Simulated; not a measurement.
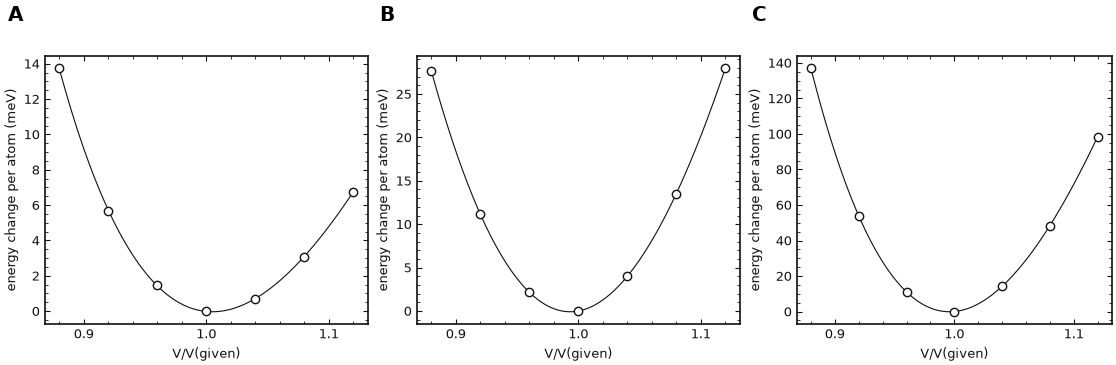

Each panel shows the energy change per atom against V/V(given) for one of these solids: Co, P6/mmm (No. 191), 10.6 Å³/atom; Hg, P6_3/mmc (No. 194), 31.1 Å³/atom; Lu, Fd-3m (No. 227), 50.7 Å³/atom.

Calculation: plane-wave DFT, scalar-relativistic PAW made under PBE with cores redone for the functional, no dispersion; the given relaxed cell is scaled uniformly, energy at zero smearing counts from the unscaled cell, pressure at the given Fermi-Dirac smearing is positive in compression. Level: PBE, no spin polarisation.

> Which panel belongs to which solid?

A is Hg (energy change per atom from 0.00 meV to 13.74 meV, V0 31.29 Å³/atom, B0 6.76 GPa); B is Lu (energy change per atom from 0.00 meV to 27.96 meV, V0 50.4 Å³/atom, B0 12.3 GPa); C is Co (energy change per atom from 0 meV to 137 meV, V0 10.53 Å³/atom, B0 242 GPa).

For Co, limits of the calculation: held non-magnetic: a magnetic state may lie lower.

For Hg, limits of the calculation: no dispersion: the cell expands far past the measured one.

Timing: 21 timed runs behind this (PBE equation of state; inputs of 2 to 4 atoms) needed 7.6 to 20 s of wall time each (median 12 s), on one thread of Intel Xeon Platinum 8259CL (Skylake/Cascade Lake). The hosts were shared, so the times are rough. The program was a development build.
